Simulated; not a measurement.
## Ir: a changed input and its effect

System: Ir (C2/m, 4 atoms in the cell).
Method of run A: DFT PBE, scalar-relativistic, plane waves, PAW, spin-polarised.

The structure was made by a generator, so it may or may not be a known phase. Text and figures count atoms from 1; the logs count them from 0 in places.

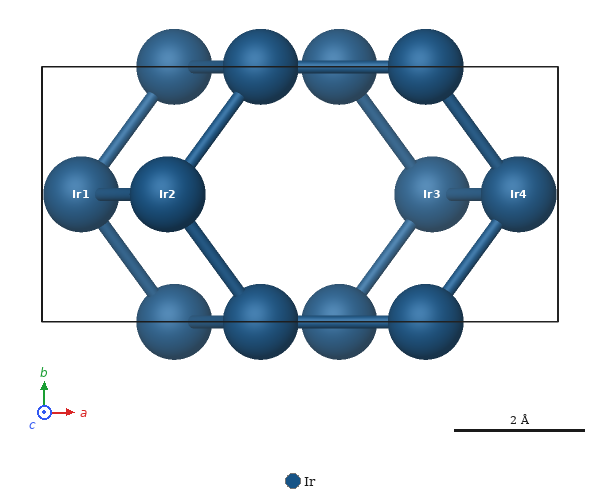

**Figure 1.** The structure (ball-and-stick view of the cell 2 times as large as that of the calculation, set on its symmetry axes, along the c axis; atoms are numbered from 1 in the order of the input). Near neighbours in the crystal (not all of them lie inside the picture): Ir has 7 Ir at 2.51 to 2.73 Å.

The input, run A:
```yaml
crystal:
  lattice:
    - [4.0434332673, -1.971250204, 0.0]
    - [4.0434332673, 1.971250204, 0.0]
    - [-0.7629693255, 0.0, 4.5571405168]
  atoms:
    - { symbol: Ir, position: [0.576155717, 0.576155717, 0.284616258], spin: 1.0 }
    - { symbol: Ir, position: [0.7435865739, 0.7435865739, 0.8183975322], spin: 1.0 }
    - { symbol: Ir, position: [0.2564134261, 0.2564134261, 0.1816024678], spin: 1.0 }
    - { symbol: Ir, position: [0.423844283, 0.423844283, 0.715383742], spin: 1.0 }
basis:
  ecutwfc: 420
kpoints:
  mp_grid: { grid: [6, 6, 4] }
hamiltonian:
  xc: pbe
scf:
  occupations: { method: gaussian, width: 0.1 }
  lower_state_search: "off"
output:
  forces: true
  stress: true
  eigenvalues: true
  populations: true
magnetization:
  spin_polarized: true
```

Command:
```bash
dft run input.yaml --threads 1 --pin off --max-ram 2560MiB --backend cpu --events-out ev --progress --plain --runs-dir out
```

Hardware: 1 thread of Arm Neoverse V1, 24 GiB of memory available, shared host.

Output, shortened to warnings, some set-up lines, iterations and results (run A):
```
WARN: the starting moments were not kept: the SCF closed with an absolute magnetisation of 2.7e-6 μB, where they sum to 4 μB in size (4 sites). That is at most 0.1 of that sum. Measured as dr2_m measures the in/out step, that magnetisation stands 7.3e-13 eV from none, at or under the dr2_threshold of 1.0e-7 eV: it is no larger than a step whose dr2_m would equal this threshold. The system may …
Basis set: ecut = 420 eV, 1419 PW (Γ), exchange–correlation on 64×64×64 points (8 copies of the dense FFT grid, shifted against one another)
Symmetry: 4 space group operations
k-points: 47 of 144
Initial density: superposition of atomic densities (chi_scale 0.1, normalization cell)
[...]
SCF iter   1: F=—  HF=-47738.637721 eV  |F-HF|=—  |Δ(HF+E_count)|=         —  Δρ=5.38e-2 (↑5.38e-2 ↓3.98e-2)  dr2=9.11e-1  dr2_m=1.18e0  M=1.096 μB ∫|m|=1.101 μB  β_m=0.30  …
SCF iter   2: F=—  HF=-47738.677120 eV  |F-HF|=—  |Δ(HF+E_count)|=   3.94e-2  Δρ=3.99e-2 (↑3.99e-2 ↓3.09e-2)  dr2=4.99e-1  dr2_m=6.76e-1  M=0.884 μB ∫|m|=0.893 μB  β_m=0.30  …
SCF iter   3: F=—  HF=-47738.641017 eV  |F-HF|=—  |Δ(HF+E_count)|=   3.61e-2  Δρ=2.58e-2 (↑2.29e-2 ↓2.58e-2)  dr2=7.23e-2  dr2_m=3.84e-1  M=0.729 μB ∫|m|=0.741 μB  β_m=0.30  …
SCF iter   4: F=—  HF=-47738.687712 eV  |F-HF|=—  |Δ(HF+E_count)|=   4.67e-2  Δρ=2.00e-2 (↑1.74e-2 ↓2.00e-2)  dr2=3.31e-2  dr2_m=2.30e-1  M=0.581 μB ∫|m|=0.597 μB  β_m=0.30  …
SCF iter   5: F=—  HF=-47738.713194 eV  |F-HF|=—  |Δ(HF+E_count)|=   2.55e-2  Δρ=1.47e-2 (↑1.44e-2 ↓1.47e-2)  dr2=4.05e-3  dr2_m=1.39e-1  M=0.462 μB ∫|m|=0.480 μB  β_m=0.30  …
[... 7 lines ...]
SCF iter  13: F=-47738.772966 eV  HF=-47738.772966 eV  |F-HF|=3.04e-9  |Δ(HF+E_count)|=   2.15e-7  Δρ=3.53e-6 (↑3.01e-6 ↓3.53e-6)  dr2=5.44e-8  dr2_m=1.76e-9  M=-0.000 μB …
SCF iter  14: F=-47738.772966 eV  HF=-47738.772966 eV  |F-HF|=9.17e-10  |Δ(HF+E_count)|=   1.42e-8  Δρ=1.24e-6 (↑1.24e-6 ↓1.22e-6)  dr2=6.02e-9  dr2_m=3.90e-10  M=-0.000 μB …
SCF iter  15: F=-47738.772966 eV  HF=-47738.772966 eV  |F-HF|=8.00e-11  |Δ(HF+E_count)|=   2.31e-9  Δρ=3.94e-7 (↑3.94e-7 ↓3.50e-7)  dr2=1.36e-10  dr2_m=7.82e-11  M=0.000 μB …
SCF iter  16: F=-47738.772966 eV  HF=-47738.772966 eV  |F-HF|=7.28e-12  |Δ(HF+E_count)|=  1.67e-10  Δρ=5.73e-8 (↑5.73e-8 ↓5.45e-8)  dr2=1.37e-12  dr2_m=1.78e-12  M=-0.000 μB …
SCF 1 converged in 16 iterations: F = -47738.772966 eV  dr2 = 1.37e-12
SCF converged after 16 iterations
Magnetization: -0.0000 μB (34.0000 up, 34.0000 down)
Absolute magnetization: 0.0000 μB (∫|ρ↑−ρ↓|, with the PAW one-centre terms)
Spin contamination: 0.0000 ħ² per cell (⟨S²⟩ above its minimum at these occupations)
Per-site moments (μB) at R_I (Å): [(4.5243615733210545e-7, 1.0344161049741294), (-6.476241868314308e-7, 1.0489573416456652), (-6.47624187032666e-7, 1.0489573416456652), (4.524361575171477e-7, 1.0344161049741294)]
Free energy (F): -47738.772966 eV
Harris-Foulkes:  -47738.772966 eV  (|F-HF|=7.28e-12)
Internal energy: -47738.753623 eV  (E = F + TS)
E sigma→0 (E₀):  -47738.763295 eV
Entropy (-TS):   -0.019343 eV (-4.836 meV/atom)
Fermi energy:    18.861804 eV
--- Per-component energies (eV) ---
  E_band       = -775.398388
  E_kinetic    = 2483.190642
  E_local      = -6300.121666  (includes V_loc(G=0)·N_el)
  E_nonlocal   = 294.295090
  E_hartree    = 2434.713114
  E_xc         = -1066.907647
  E_vxc        = -1193.575792  (∫ρ·V_xc dr)
  E_paw        = -36894.249065  (= ΣΔE_a)
  E_vpaw       = -928.613173  (= ΣTr[D̂ρ^β])
  E_aug_tail   = 0.000264  (compensation charges beyond the density's cutoff)
  E_ewald      = -8689.674356
  E_smearing   = -0.019343  (= −TS)
  E_closure    = 0.000000  (closes the sum)
  Σ components = -47738.772966   (vs F -47738.772966, Δ=0.00e0)
--- Forces (eV/Å), atoms counted from 1 ---
  atom   1  Ir     0.04795474     0.00000000    -0.02058488
  atom   2  Ir     0.06631520     0.00000000     0.06345025
  atom   3  Ir    -0.06631520     0.00000000    -0.06345025
  atom   4  Ir    -0.04795474     0.00000000     0.02058488
  max |Σ_I F_I| component: 1.39e-17 eV/Å
--- Stress (GPa, compression-positive) ---
        0.192794       0.000000       0.127866
        0.000000      -0.348582       0.000000
        0.127866       0.000000      -0.040623
  P = ⅓ Tr σ = -0.0655 GPa (-0.655 kbar)
--- Löwdin populations: 4 sites ---
  site symbol       q [e]    m [muB]
     0     Ir     16.8420     0.0000
     1     Ir     16.8233    -0.0000
     2     Ir     16.8233    -0.0000
     3     Ir     16.8420     0.0000
  spilling = 0.009846 (of n_electrons = 68.000000)
```

The input of run B differs as follows (lines with − go, lines with + come):
```diff
-    - { symbol: Ir, position: [0.576155717, 0.576155717, 0.284616258], spin: 1.0 }
-    - { symbol: Ir, position: [0.7435865739, 0.7435865739, 0.8183975322], spin: 1.0 }
-    - { symbol: Ir, position: [0.2564134261, 0.2564134261, 0.1816024678], spin: 1.0 }
-    - { symbol: Ir, position: [0.423844283, 0.423844283, 0.715383742], spin: 1.0 }
+    - { symbol: Ir, position: [0.576155717, 0.576155717, 0.284616258] }
+    - { symbol: Ir, position: [0.7435865739, 0.7435865739, 0.8183975322] }
+    - { symbol: Ir, position: [0.2564134261, 0.2564134261, 0.1816024678] }
+    - { symbol: Ir, position: [0.423844283, 0.423844283, 0.715383742] }
-  populations: true
-magnetization:
-  spin_polarized: true
```

Predict how the results change.

The energy is the same within 0.01 meV per atom. The SCF takes 7 iterations against 16. On the same kind of shared host run B took about 0.22 times as long. The two runs start from different initial densities, which also moves the count.

Output, shortened to warnings, some set-up lines, iterations and results (run B):
```
Basis set: ecut = 420 eV, 1419 PW (Γ), exchange–correlation on 64×64×64 points (8 copies of the dense FFT grid, shifted against one another)
Symmetry: 4 space group operations
k-points: 47 of 144
Initial density: superposition of atomic densities (neutral atoms: chi_scale 0, normalization atom), corrected by the library's trained network
[...]
SCF iter   1: F=—  HF=-47738.767911 eV  |F-HF|=—  |Δ(HF+E_count)|=         —  Δρ=1.03e-2  dr2=2.68e-2  ethr=1.77e-3  ⟨swp⟩=5.8  Hψ=6867  notcnv=0
SCF iter   2: F=—  HF=-47738.775859 eV  |F-HF|=—  |Δ(HF+E_count)|=   7.95e-3  Δρ=3.91e-3  dr2=8.47e-3  ethr=3.95e-5  ⟨swp⟩=2.0  Hψ=3736  notcnv=0  defer=17
SCF iter   3: F=—  HF=-47738.773226 eV  |F-HF|=—  |Δ(HF+E_count)|=   2.63e-3  Δρ=9.25e-4  dr2=1.19e-3  ethr=1.24e-5  ⟨swp⟩=2.6  Hψ=3271  notcnv=0  defer=17
SCF iter   4: F=—  HF=-47738.773009 eV  |F-HF|=—  |Δ(HF+E_count)|=   2.17e-4  Δρ=3.47e-4  dr2=1.23e-4  ethr=1.75e-6  ⟨swp⟩=2.0  Hψ=2736  notcnv=0  defer=17
SCF iter   5: F=—  HF=-47738.772988 eV  |F-HF|=—  |Δ(HF+E_count)|=   2.12e-5  Δρ=8.51e-5  dr2=5.27e-6  ethr=1.81e-7  ⟨swp⟩=2.0  Hψ=2703  notcnv=0  defer=17
SCF iter   6: F=—  HF=-47738.772966 eV  |F-HF|=—  |Δ(HF+E_count)|=   2.19e-5  Δρ=2.14e-5  dr2=4.37e-7  ethr=7.74e-9  ⟨swp⟩=2.0  Hψ=2709  notcnv=0  defer=17
SCF iter   7: F=-47738.772966 eV  HF=-47738.772966 eV  |F-HF|=9.71e-9  |Δ(HF+E_count)|=   1.75e-7  Δρ=4.61e-6  dr2=1.06e-8  ethr=1.47e-10  ⟨swp⟩=9.1  Hψ=7738  notcnv=0
SCF 1 converged in 7 iterations: F = -47738.772966 eV  dr2 = 1.06e-8
SCF converged after 7 iterations
Free energy (F): -47738.772966 eV
Harris-Foulkes:  -47738.772966 eV  (|F-HF|=9.71e-9)
Internal energy: -47738.753623 eV  (E = F + TS)
E sigma→0 (E₀):  -47738.763295 eV
Entropy (-TS):   -0.019343 eV (-4.836 meV/atom)
Fermi energy:    18.861792 eV
--- Per-component energies (eV) ---
  E_band       = -775.399348
  E_kinetic    = 2483.191184
  E_local      = -6300.123567  (includes V_loc(G=0)·N_el)
  E_nonlocal   = 294.295424
  E_hartree    = 2434.714449
  E_xc         = -1066.907708
  E_vxc        = -1193.575863  (∫ρ·V_xc dr)
  E_paw        = -36894.249313  (= ΣΔE_a)
  E_vpaw       = -928.613379  (= ΣTr[D̂ρ^β])
  E_aug_tail   = 0.000264  (compensation charges beyond the density's cutoff)
  E_ewald      = -8689.674356
  E_smearing   = -0.019343  (= −TS)
  E_closure    = 0.000000  (closes the sum)
  Σ components = -47738.772966   (vs F -47738.772966, Δ=0.00e0)
--- Forces (eV/Å), atoms counted from 1 ---
  atom   1  Ir     0.04793295     0.00000000    -0.02059000
  atom   2  Ir     0.06631037     0.00000000     0.06345529
  atom   3  Ir    -0.06631037     0.00000000    -0.06345529
  atom   4  Ir    -0.04793295     0.00000000     0.02059000
  max |Σ_I F_I| component: 0.00e0 eV/Å
--- Stress (GPa, compression-positive) ---
        0.192676       0.000000       0.127885
        0.000000      -0.348509       0.000000
        0.127885       0.000000      -0.040692
  P = ⅓ Tr σ = -0.0655 GPa (-0.655 kbar)
```

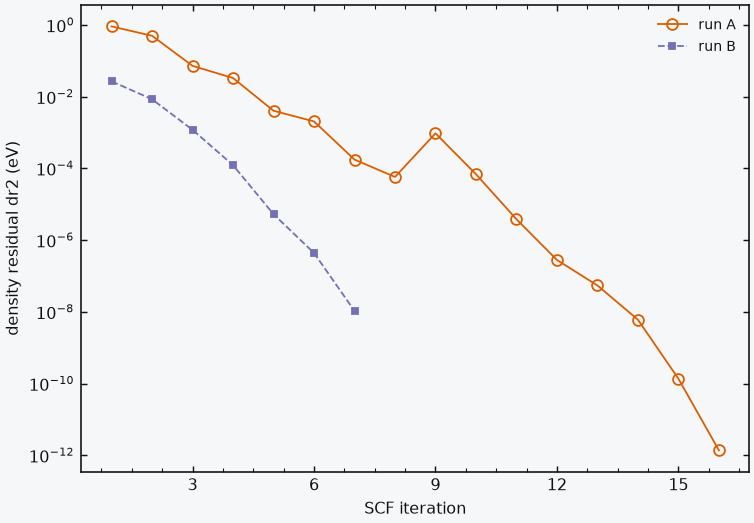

**Figure 2.** Convergence of the two runs: density residual dr2 against the SCF iteration. Run A takes 16 iterations in all, and run B takes 7.

The two runs side by side:

```tsv
quantity	run A	run B
outcome	converged	converged
free energy per atom (eV)	−11934.6932	−11934.6932
energy per atom, smearing taken to zero (eV)	−11934.6908	−11934.6908
gap on the mesh (eV)	0.00	0.00
net moment of the cell (μB)	0.00	–
absolute moment of the cell (μB)	0.00	–
pressure (GPa)	−0.07	−0.07
largest force (eV/Å)	0.092	0.092
SCF iterations	16	7
irreducible k-points	47	47
plane waves at Γ	1419	1419
wall time (shared host)	28 s	6.2 s
```

For both runs: Spin–orbit coupling is left out, which matters for Ir. For run A: Warnings: some starting moments were not kept.
